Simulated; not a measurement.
# Density-of-states calculation of Ge

System: Ge (P1, 3 atoms in the cell).
Method: DFT with r2SCAN, PAW plane waves, no spin polarisation.

The structure is a cell in which some sites were substituted by a generator. Figures and captions count atoms from 1; the log counts them from 0 in places.

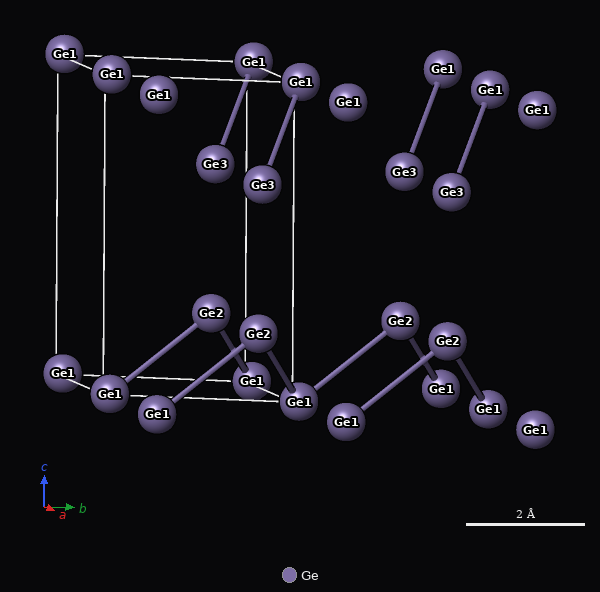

Figure 1. The structure (ball-and-stick view of the cell of the calculation, set on other vectors, repeated 2 × 2 × 1, seen slightly off an axis; atoms are numbered from 1 in the order of the input).

## Key numbers

```tsv
quantity	value
outcome	converged
space group (tolerance 0.01 Å)	P1 (1)
electrons treated	42
free energy	−12905.5585 eV
Fermi energy	12.227 eV
pressure	28.75 GPa
electronic character	metal
largest force (length of the vector)	4.987 eV/Å
hardware	2 threads of an Arm (aarch64) CPU, shared host
wall time	31 s (CPU time 62 s)
peak memory	0.44 GiB
```

The cell is under a pressure of 29 GPa at this level, so it is not at its volume of zero pressure.

## Input file
```yaml
crystal:
  lattice:
    - [1.630317, 2.903579, 0.000644]
    - [-1.668253, 2.925482, -0.039451]
    - [0.064948, -0.036293, 5.48442]
  atoms:
    - { symbol: Ge, position: [0.076897, 0.944432, 0.005725] }
    - { symbol: Ge, position: [0.273989, 0.392781, 0.244945] }
    - { symbol: Ge, position: [0.342814, 0.323216, 0.716059] }
kpoints:
  mp_grid: { grid: [6, 6, 4], shift: [0.0, 0.0, 0.0] }
magnetization:
  spin_polarized: false
scf:
  occupations: { method: methfessel_paxton, width: 0.1463 }
  lower_state_search: "off"
  max_iter: 200
hamiltonian:
  pseudopotentials: { kind: paw }
  xc: r2scan
basis:
  ecutwfc: 500
  fft_grid_basis: typed
output:
  forces: true
  stress: true
  eigenvalues: true
  bader: true
  populations: true
  elf: true
  write_potential: true
  volumetric_format: npy
  dos:
    e_range: [-12, 8]
    de: 0.05
    projected: { site_lists: { Ge: [Ge] } }
checkpoint:
  read: saved_state
```

## What the program printed
```
Engine: dft, aarch64-unknown-linux-gnu
Pseudopotentials: kind: paw
Pseudopotential: Ge, paw, valence charge 14, recommended cutoff 500 eV (meta_gga), Ge.paw
Functional definition: r2SCAN
  parameter k0 = 0.174
  parameter k1 = 0.065
  parameter a1 = 4.9479
  exchange = r2scan_x(k0 = k0, k1 = k1, a1 = a1)
  correlation = r2scan_c
Crystal: 3 atoms, lattice volume = 52.714 Å³
Basis set: ecut = 500 eV, 1321 PW (Γ), exchange–correlation on 100×100×180 points (64 copies of the dense FFT grid, shifted against one another)
Bands: 26, of which v1, the nominal top of the filled ones, is band 21 counted from 1 (20 counted from 0)
Symmetry: 1 space group operations
Space group: P1 (ITA 1), of the structure as read, at distance tolerance 3.7e-5 Å
k-points: 76 of 144 (time reversal used)
Non-local potential: Ge, projectors of the file, l = 0: 2, l = 1: 2, l = 2: 3, l = 3: 1
PAW form: soft (Blöchl's): semilocal exchange-correlation on the pseudo side does not see the compensation charge
PAW frozen core: Ge, regenerated for the run's functional (the file was generated under x = pbe(κ = 0.804, μ = 0.2195149727645171), c = pbe(β = 0.06672455060314922))
PAW one-centre angular grid: Ge, 590 points (default); XC on 160 Gauss nodes
Initial density: read from a saved state, or passed on in memory by an earlier SCF of this step, an earlier step, the calling program or the single point that the run made first
Initial wavefunctions: pseudopotential atomic-orbital guess
Functional: x = r2scan, c = r2scan; τ floored in thin density (d = 2e-4 eV/Å³)
iter 1 solved again at ethr=5.06e-7 eV; its pass at ethr=3.10e-3 eV (dr2=2.12e-4 eV) is discarded
SCF iter   1: F=—  HF=-12905.556803 eV  |F-HF|=—  |Δ(HF+E_count)|=         —  Δρ=1.00e-3  dr2=2.49e-4  dr2_τ=1.93e-4  ethr=5.06e-7  ⟨swp⟩=2.9  Hψ=12077  notcnv=0
preconditioner: auto → Kerker (q_TF=auto, 2.627 Å⁻¹)  [metal: Δε(μ)=0.106 eV  Ē_g=24.189 eV  σ=0.146 eV  W_gap=0.47  n_scr=22 (ndim 8)  ℏωp=33.1 eV  f_vac=0.003  D(μ)=0.40/eV (n_scr^D=2)]
SCF iter   2: F=—  HF=-12905.558292 eV  |F-HF|=—  |Δ(HF+E_count)|=   1.49e-3  S|Δr|=    0.00e0  Δρ=5.79e-4  dr2=1.16e-4  dr2_τ=3.30e-6  ethr=5.06e-7  ⟨swp⟩=2.0  Hψ=2434  notcnv=0
SCF iter   3: F=—  HF=-12905.558479 eV  |F-HF|=—  |Δ(HF+E_count)|=   1.87e-4  S|Δr|=    0.00e0  Δρ=1.06e-4  dr2=5.09e-6  dr2_τ=1.44e-7  ethr=2.76e-7  ⟨swp⟩=2.0  Hψ=2438  notcnv=0
SCF iter   4: F=—  HF=-12905.558483 eV  |F-HF|=—  |Δ(HF+E_count)|=   3.83e-6  S|Δr|=    0.00e0  Δρ=6.49e-5  dr2=1.57e-6  dr2_τ=4.16e-8  ethr=1.21e-8  ⟨swp⟩=2.0  Hψ=3503  notcnv=0
SCF iter   5: F=—  HF=-12905.558485 eV  |F-HF|=—  |Δ(HF+E_count)|=   2.05e-6  S|Δr|=    0.00e0  Δρ=1.59e-5  dr2=2.56e-7  dr2_τ=6.42e-9  ethr=3.74e-9  ⟨swp⟩=3.0  Hψ=3638  notcnv=0
SCF iter   6: F=-12905.558485 eV  HF=-12905.558485 eV  |F-HF|=1.59e-9  |Δ(HF+E_count)|=   2.57e-7  S|Δr|=    0.00e0  Δρ=5.91e-6  dr2=3.23e-8  dr2_τ=2.14e-10  ethr=2.38e-10  ⟨swp⟩=9.6  Hψ=12842  notcnv=0
SCF 1 converged in 6 iterations: F = -12905.558485 eV  dr2 = 3.23e-8
  greatest PAW one-centre occupation: 0.998 electrons in one spin orbital (limit 2), on the Ge atom at site 1 (counted from 0), in its partial waves of l = 2
```

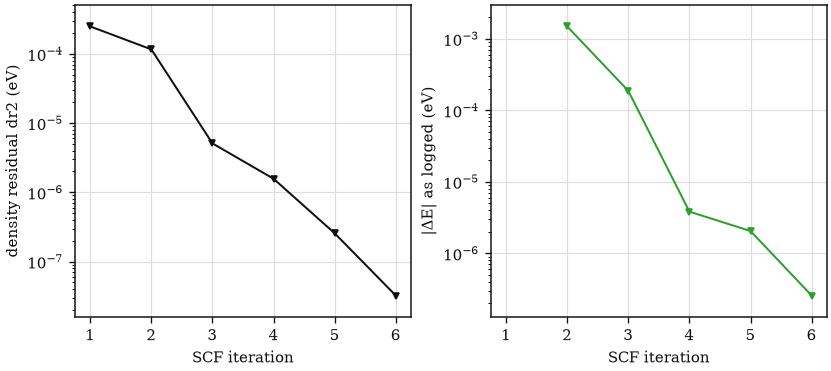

Figure 2. Convergence of the self-consistent field: density residual dr2 and size of the energy change against the SCF iteration. The residual falls at every step.

```
SCF converged after 6 iterations
Stability not checked: this state was not tested for a lower state beside it, because cold or Methfessel-Paxton smearing, or corrected tetrahedra, fill the levels in a way that the test cannot read (fill_not_monotonic; see scf.lower_state_search)
Free energy (F): -12905.558485 eV
Harris-Foulkes:  -12905.558485 eV  (|F-HF|=1.59e-9)
Internal energy: -12905.561262 eV  (E = F + TS)
E sigma→0 (E₀):  -12905.559180 eV
Entropy (-TS):   0.002777 eV (0.926 meV/atom)
Fermi energy:    12.227495 eV
Step filling:    the computed levels leave a gap of 0.0186 eV = 0.1 smearing widths at the electron count; against every level under it full and every level over it empty, smearing changes F+E_penalty+E_count by +0.219 meV and its σ→0 estimate by -0.475 meV
--- Per-component energies (eV) ---
  E_band       = -338.670685
  E_kinetic    = 342.347303
  E_local      = -6865.321599  (includes V_loc(G=0)·N_el)
  E_nonlocal   = 1257.988437
  E_hartree    = 3045.916226
  E_xc         = -212.224079
  E_vxc        = -210.990587  (∫ρ·V_xc dr)
  E_paw        = -6096.896249  (= ΣΔE_a)
  E_vpaw       = -966.551079  (= ΣTr[D̂ρ^β])
  E_aug_tail   = 0.000044  (compensation charges beyond the density's cutoff)
  E_vtau       = 12.026924  (kinetic-family band-sum trace: ∫τ·v_τ [+ j·A + Jᵃ·Aᵃ] dr)
  E_ewald      = -4374.114047
  E_core_change = -3.257297  (= ΣΔE_core)
  E_smearing   = 0.002777  (= −TS)
  E_closure    = 0.000000  (closes the sum)
  Σ components = -12905.558485   (vs F -12905.558485, Δ=0.00e0)
--- Forces (eV/Å), atoms counted from 1 ---
  atom   1  Ge    -3.43810017     1.41721677    -2.52589984
  atom   2  Ge     2.75706155    -1.27182324     3.95610073
  atom   3  Ge     0.68103294    -0.14541046    -1.43023380
  max |Σ_I F_I| component: 3.29e-5 eV/Å
--- Stress (GPa, compression-positive) ---
       27.883479     -13.757813       7.916168
      -13.757812      31.476167      -4.226044
        7.916167      -4.226044      26.890072
  P = ⅓ Tr σ = 28.7499 GPa (287.499 kbar)
--- Band table (eV; the first three rows and the last of 76) ---
  k-point 0: bands = ["-14.1032", "-13.8980", "-13.8525", "-13.8314", "-13.7708", "-13.5263", "-13.4965", "-13.4429", "-13.4383", "-13.4188", "-13.4150", "-13.3773", "-13.3584", "-13.3456", "-13.1794", "-3.6685", "1.7931", "4.0733", "11.8284", "14.3653", "15.7254", "16.3944", "16.4420", "17.2357", "18.1389", "18.5114"]
  k-point 1: bands = ["-14.1050", "-13.8854", "-13.8474", "-13.8308", "-13.7649", "-13.5306", "-13.4954", "-13.4848", "-13.4542", "-13.4391", "-13.3839", "-13.3628", "-13.3484", "-13.3323", "-13.1890", "-3.5203", "0.6230", "6.0503", "11.9559", "13.4697", "14.5529", "15.8084", "16.2275", "16.7080", "17.5035", "18.7720"]
  k-point 2: bands = ["-14.1069", "-13.8720", "-13.8421", "-13.8300", "-13.7576", "-13.5421", "-13.5130", "-13.4958", "-13.4610", "-13.4463", "-13.3700", "-13.3588", "-13.3406", "-13.3175", "-13.1998", "-3.3393", "-0.1229", "9.0894", "9.8765", "12.1274", "14.7827", "15.7441", "16.0127", "16.6056", "16.8766", "18.9516"]
  k-point 75: bands = ["-14.0294", "-13.8533", "-13.7995", "-13.7380", "-13.6739", "-13.5705", "-13.5011", "-13.4850", "-13.4644", "-13.4504", "-13.4203", "-13.4058", "-13.3776", "-13.3545", "-13.2792", "0.3221", "2.4567", "2.9958", "6.2731", "10.7180", "12.3707", "12.8410", "13.6381", "14.4153", "16.0666", "16.7812"]
--- Löwdin populations: 3 sites ---
  site symbol       q [e]
     0     Ge     13.9666
     1     Ge     13.9516
     2     Ge     13.9750
  spilling = 0.002543 (of n_electrons = 42.000000)
--- Bader charges: 3 sites ---
  site symbol  charge [e]  shift [e]
     0     Ge     -0.0894     0.0001
     1     Ge      0.0339     0.0002
     2     Ge      0.0555     0.0001
  estimated error of the sums over rays = 4.3e-4 e
```

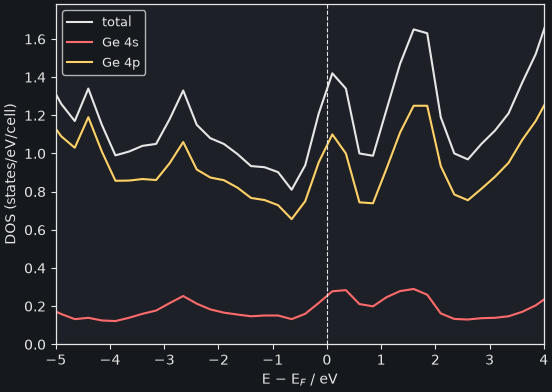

Figure 3. Density of states (projected on Löwdin-orthogonalised atomic shells), with energies from the Fermi level. There are states at the Fermi level: a metal at this level of theory.

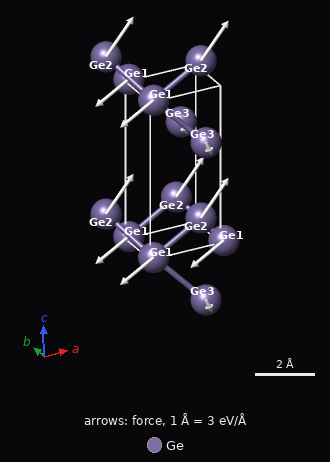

Figure 4. Forces on the atoms as white arrows (ball-and-stick view of the cell of the calculation, set on other vectors, seen slightly off an axis; bonded neighbours outside the cell are drawn too; atoms are numbered from 1 in the order of the input). The largest act on Ge2 (4.99 eV/Å); Ge1 (4.50 eV/Å); Ge3 (1.59 eV/Å). The geometry is not a stationary point of this energy.

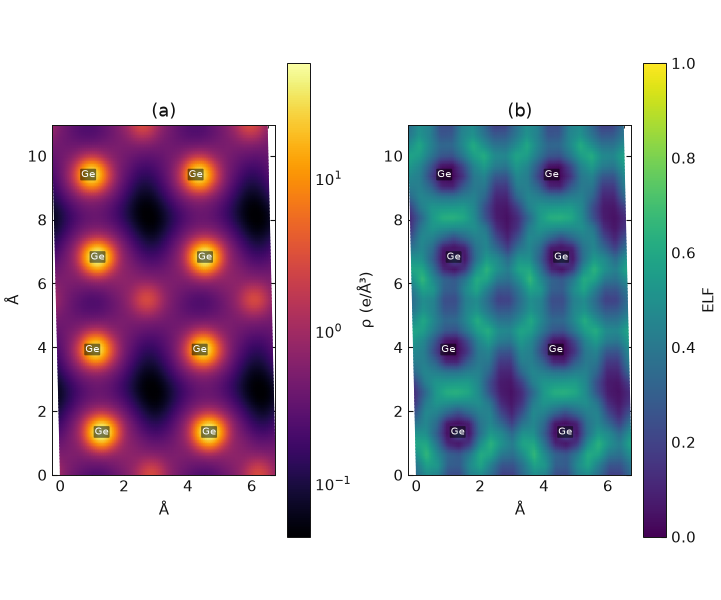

Figure 5. (a) valence pseudo-density; (b) electron localisation function on the plane of lattice vectors 2 and 3 of the input at fractional height 0.274 along vector 1, 2 × 2 cells, interpolated from points about 0.3 Å apart. The plane passes within 0.2 Å of Ge sites. The density in this plane falls to 0.046 e/Å³ at its lowest. The fields are smooth PAW fields, not the true ones close to the nuclei.
